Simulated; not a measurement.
System: ThP.

Input

```
crystal:
  lattice:
    - [3.6045185788, 0.0, 0.0]
    - [0.0, 3.6045185788, 0.0]
    - [0.0, 0.0, 3.6045185788]
  atoms:
    - { symbol: Th, position: [0.0, 0.0, 0.0] }
    - { symbol: P, position: [0.5, 0.5, 0.5] }
basis:
  ecutwfc: 500
  ecutrho_ratio: 4
kpoints:
  mp_grid: { grid: [10, 10, 10] }
hamiltonian:
  xc: r2scan
scf:
  occupations: { method: gaussian, width: 0.05 }
output:
  forces: true
  stress: true
  eigenvalues: true
  write_density: true
  write_potential: true
  elf: true
  volumetric_format: npy
```

Command:

```sh
dft run input.yaml --threads 2 --pin off --max-ram 3072MiB --backend cpu --events-out ev --progress --plain --runs-dir out
```

Below, planes, directions and counts refer to the conventional cell (a = 3.60 Å, b = 3.60 Å, c = 3.60 Å, α = 90.00°, β = 90.00°, γ = 90.00°).

Space group Pm-3m; started from the CsCl prototype, which need not be the ambient phase; changed on purpose from its base cell (volume × 1.040); computed pressure about −4 GPa in this cell; computed without spin polarisation.

Computed with DFT r2SCAN, scalar-relativistic, plane waves, PAW.

### What will maps of the valence pseudo-density and electron localisation function show?

Th–P (3.12 Å): ρ at the midpoint is about 0.22 e/Å³; the ELF peaks at about 0.85 in the valence shell of P, 0.9 Å from its nucleus, and drops to about 0.20 between the two atoms.

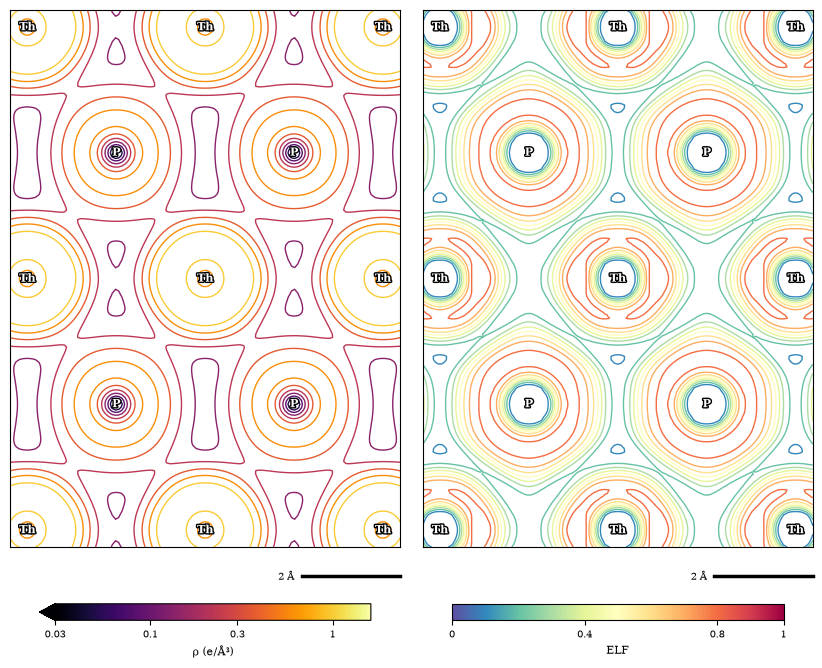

Computed valence pseudo-density and electron localisation function on the (110) plane of the conventional cell, in this order. 

A run of the r2SCAN single point behind this (2 atoms in its input) needed 2.6 s (wall time) on 2 threads of Intel Xeon Platinum 8488C (Sapphire Rapids). The host was shared, so the time is rough. The program was a development build.
